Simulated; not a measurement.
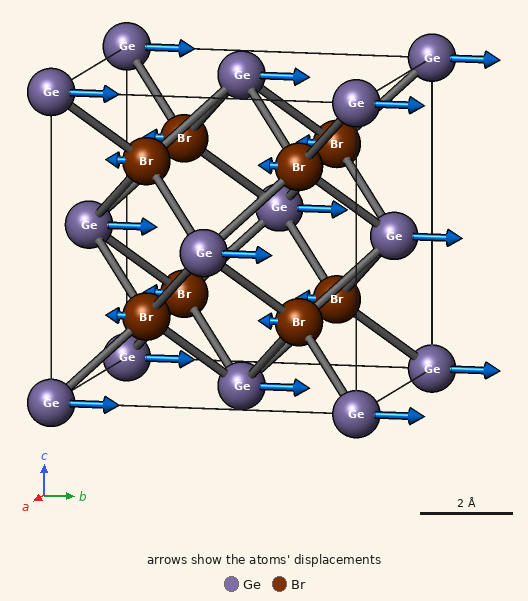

One vibrational mode of crystalline GeBr₂ (a generated structure) at a fixed volume at the zone centre. The blue arrows give the relative displacements of the atoms. A ball-and-stick model of the conventional cell (4 times the calculation's cell), seen slightly off an axis. Lengths and directions refer to the drawn axes.

Computed with DFT PBEsol, spin-orbit coupling, plane waves, PAW. Set-up: plane-wave cutoff 420 eV; k-point mesh 8 × 8 × 8; occupations fixed; spin-orbit.

Frequencies are those without the non-analytic (LO–TO) term.

### What mode is this, and where does it lie in the spectrum?

This is the T₁u mode (triply degenerate; one member of the set is drawn) at 1.53i THz, the lowest optical level, infrared-active by symmetry. The Ge sublattice moves against the Br sublattice, along b; the kinetic energy is shared as Ge 69 %, Br 31 %. The frequency is imaginary, so the structure is unstable against this distortion. Freezing in the drawn pattern lowers the space group from Fm-3m to I4mm (No. 107). Its infrared intensity is 26 (D/Å)²/amu for the set. The value is the transverse one; the longitudinal partner lies at 162 cm⁻¹.

Run time: the PBEsol phonon run with spin-orbit coupling behind this took 13 min of wall time on one thread of AMD EPYC 7R43 (Zen 3), with a peak memory of 2 GiB. Command: `dft run input.yaml --threads 1 --pin off --max-ram 2560MiB --backend cpu --events-out ev --progress --plain --runs-dir out`. The host was shared with other jobs. The program was a development build.
